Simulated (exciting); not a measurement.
## A series of single points on TaN

System: TaN (2 atoms in the cell).
Method: Kohn-Sham DFT of a periodic cell, PBEsol, all-electron LAPW+lo, shipped species files, no spin polarisation (exciting sodium).

The 6 runs differ only in the geometry, by an even scaling of the cell at fixed fractional positions. The structure was built on a prototype by a generator; it need not be a known phase.

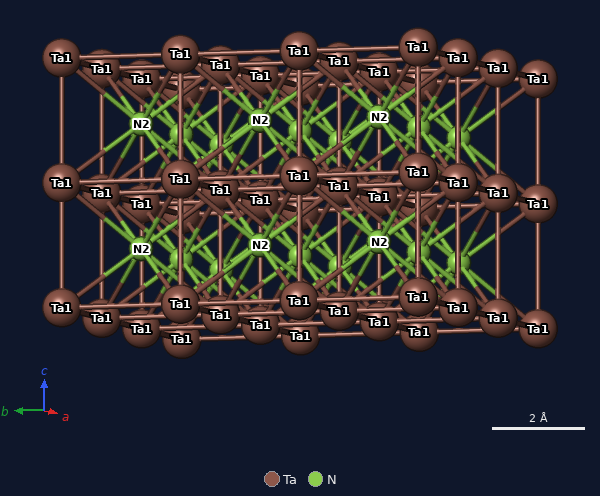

Figure 1. The structure of run 4 (ball-and-stick view of the cell of the calculation, repeated 3 × 3 × 2, seen at an oblique angle; atoms are numbered from 1 in the order of the input).

## Input of run 4
```
<input>
  <title>TaN</title>
  <structure speciespath="./" tshift="false">
    <crystal scale="1">
      <basevect>5.163313222309 0.000000000000 0.000000000000</basevect>
      <basevect>0.000000000000 5.163313222309 0.000000000000</basevect>
      <basevect>0.000000000000 0.000000000000 5.163313222309</basevect>
    </crystal>
    <species speciesfile="Ta.xml" rmt="2.3">
      <atom coord="0.000000000000 0.000000000000 0.000000000000"/>
    </species>
    <species speciesfile="N.xml" rmt="1.45">
      <atom coord="0.500000000000 0.500000000000 0.500000000000"/>
    </species>
  </structure>
  <groundstate do="fromscratch" ngridk="10 10 10" rgkmax="7.5" gmaxvr="14" lmaxapw="10" lmaxmat="10" lmaxvr="8" xctype="GGA_PBE_SOL" stype="Fermi Dirac" swidth="0.00183747" nempty="14" ValenceRelativity="iora*" epsengy="1e-05" epspot="1e-05" maxscl="60" tforce="true" outputlevel="normal"/>
  <properties>
    <chargedensityplot>
      <plot3d>
        <box grid="14 14 14">
          <origin coord="0 0 0"/>
          <point coord="1 0 0"/>
          <point coord="0 1 0"/>
          <point coord="0 0 1"/>
        </box>
      </plot3d>
    </chargedensityplot>
    <elfplot>
      <plot3d>
        <box grid="14 14 14">
          <origin coord="0 0 0"/>
          <point coord="1 0 0"/>
          <point coord="0 1 0"/>
          <point coord="0 0 1"/>
        </box>
      </plot3d>
    </elfplot>
    <exccplot>
      <plot3d>
        <box grid="14 14 14">
          <origin coord="0 0 0"/>
          <point coord="1 0 0"/>
          <point coord="0 1 0"/>
          <point coord="0 0 1"/>
        </box>
      </plot3d>
    </exccplot>
  </properties>
</input>
```

Command:
```bash
OMP_NUM_THREADS=1 exciting_smp
```

Run 5 has the same physical settings and fractional positions; its lattice vectors (Å) are:
```
   2.750403    0.000000    0.000000
   0.000000    2.750403    0.000000
   0.000000    0.000000    2.750403
```

## Results, with one run withheld

| run | volume per atom (Å³) | free energy per atom, from the lowest run given (meV) |
| --- | --- | --- |
| 1 | 9.587 | 27.16 |
| 2 | 9.791 | 8.48 |
| 3 | 9.995 | 0.00 |
| 4 | 10.199 | 0.68 |
| 5 | 10.403 | ? |
| 6 | 10.607 | 26.02 |

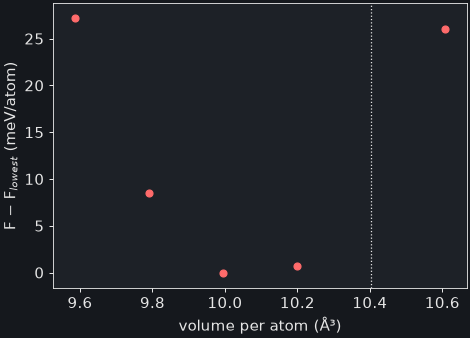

Figure 2. Free energy per atom of the runs given; the dotted line marks run 5.

Fit the runs given and predict run 5.

A cubic polynomial in V^(−2/3) (the Birch–Murnaghan form), fitted to the 5 runs given, misses them by under 0.01 meV per atom. With x = V^(−2/3) − 0.21508 Å⁻², it reads F = −0.45958 + 818.08 x + 5.2515e+05 x² + 2.1032e+05 x³ (meV per atom). At run 5 it gives 9.63 meV per atom, and the run itself gives 9.69. The fit has its minimum at 10.080 Å³ per atom, where V d²F/dV² gives 340 GPa: the bulk modulus at this level, since symmetry fixes the shape and the positions.

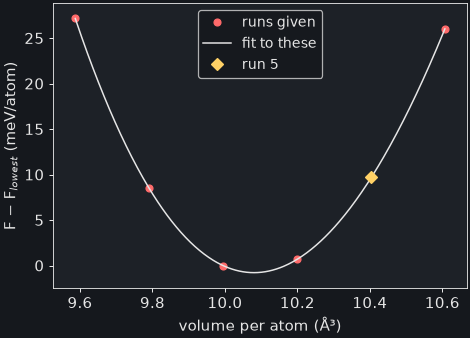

Figure 3. The fit and the withheld run.

## Some lines of the output (run 5)
```
[...]
 Absolute change in total energy   (target) :  0.405028E-03  ( 0.100000E-04)
 Total energy                               :    -15676.07713757
 Fermi energy                               :         0.61806581
 DOS at Fermi energy (states/Ha/cell)       :         0.44198608
 Absolute change in total energy   (target) :  0.784598E-04  ( 0.100000E-04)
 Total energy                               :    -15676.07713641
 Fermi energy                               :         0.61806580
 DOS at Fermi energy (states/Ha/cell)       :         0.44198464
 Absolute change in total energy   (target) :  0.116071E-05  ( 0.100000E-04)
 Total energy                               :    -15676.07713216
 DOS at Fermi energy (states/Ha/cell)       :         0.44198375
 Absolute change in total energy   (target) :  0.424593E-05  ( 0.100000E-04)
 Total energy                               :    -15676.07713138
 DOS at Fermi energy (states/Ha/cell)       :         0.44198389
```

Notes: Spin–orbit coupling is left out, which matters for Ta.

Wall times with 2 atoms in the input: PBEsol equation of state (5 runs), 82 s to 1.7 min each; PBEsol single point, 1.7 min. They ran on one thread of Intel Xeon 6975P-C (Granite Rapids). The times give a sense of scale, and aren't a controlled comparison. The hosts were shared with other jobs, which can slow a run.
